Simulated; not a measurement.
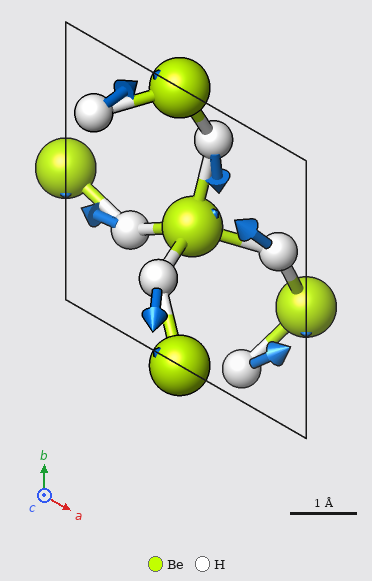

Normal modes of a crystal of BeH₂ (a generated structure), space group P3₁21 (No. 152), at the zone centre. The optical levels lie at 236 (×2), 331, 432 (×2), 477, 482 (×2), 609, 639, 701 (×2), 1039, 1053 (×2), 1127, 1225 (×2), 1976, 1982 (×2), 2056, 2061 (×2) cm⁻¹. One mode is drawn. Displacements are drawn as blue arrows; their common scale and sign are arbitrary. The picture is a ball-and-stick view of the cell of the calculation, seen along the c axis.

All numbers below come from DFT PBE, scalar-relativistic, plane waves, PAW. (plane-wave cutoff 420 eV; k-point mesh 6 × 6 × 6; occupations fixed; no spin polarisation)

Frequencies are those without the non-analytic (LO–TO) term.

### Which of these frequencies is the drawn mode's?

The level at 2056 cm⁻¹. This is the A₁ mode, optical level 15 of 16, counted from below, Raman-active by symmetry. Atoms of one kind move against one another, with no net shift of any sublattice; of the bonds it mainly stretches Be–H, some lengthening while others shorten; the kinetic energy is shared as H 94 %, Be 6 %.

Cost: the PBE phonon run behind this took 3.8 min on one thread of Intel Xeon Platinum 8488C (Sapphire Rapids), with a peak memory of 0.77 GiB. Command: `dft run input.yaml --threads 1 --pin off --max-ram 2560MiB --backend cpu --events-out ev --progress --plain --runs-dir out`. The host was shared, so the time is rough. The program was a development build.
